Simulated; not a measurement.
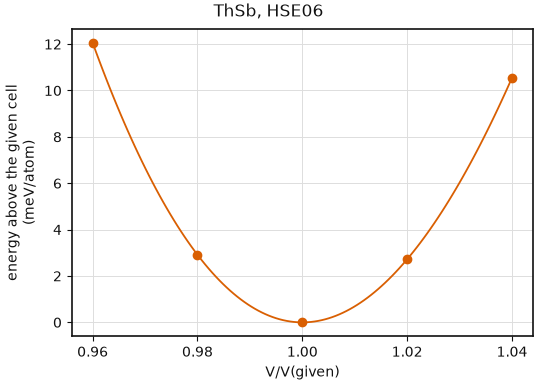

The figure shows the energy above the given cell against V/V(given) for ThSb, space group F-43m (No. 216) (cell built by us, not taken from a database).

The given structure:
```
CELL_PARAMETERS angstrom
0.00000 3.52672 3.52672
3.52672 0.00000 3.52672
3.52672 3.52672 0.00000
ATOMIC_POSITIONS crystal
Th 0.00000 0.00000 0.00000
Sb 0.25000 0.25000 0.25000
```

Calculation: plane-wave density functional theory, PAW datasets, Gaussian smearing 0.05 eV: equation of state, the given cell scaled in volume with shape and atoms relaxed at each volume (as far as symmetry leaves them free); third-order Birch-Murnaghan fit. Level: HSE06, no spin polarisation.

```csv
setting,value
PAW set,soft_2
wave cutoff,420 eV
k mesh,6×6×6
```

V(given) is 43.86 Å³/atom.

This calculation gives: equilibrium volume 43.86 Å³/atom and bulk modulus 51.4 GPa.

Now Sb is replaced by P on all its sites, which gives ThP in the same structure. How do these quantities change?

The equilibrium volume falls from 43.86 to 33.17 Å³/atom (−24 %) and the bulk modulus rises from 51.4 to 73.8 GPa (+44 %).

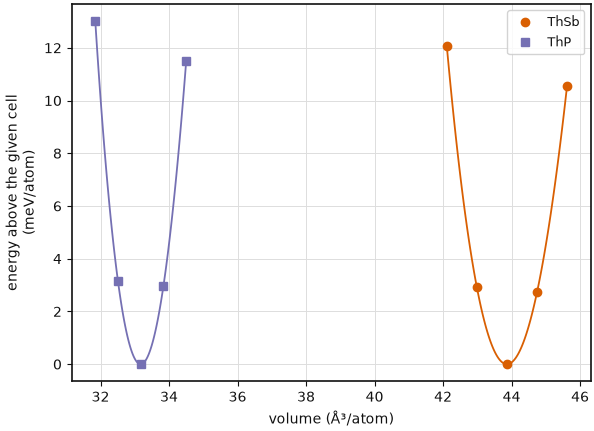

The two results together.

For both, limits of the calculation: filled bands differ between k-points; stress loosely converged; the mesh of this hybrid run is coarse for a metal.

V0 and the bulk modulus come from third-order Birch–Murnaghan fits.

Time and hardware: 10 of the runs behind this (HSE06 single point; inputs of 2 atoms) took 19 s to 2.2 min of wall time each (median 24 s), on 4 threads (processor not recorded). The program was a development build.
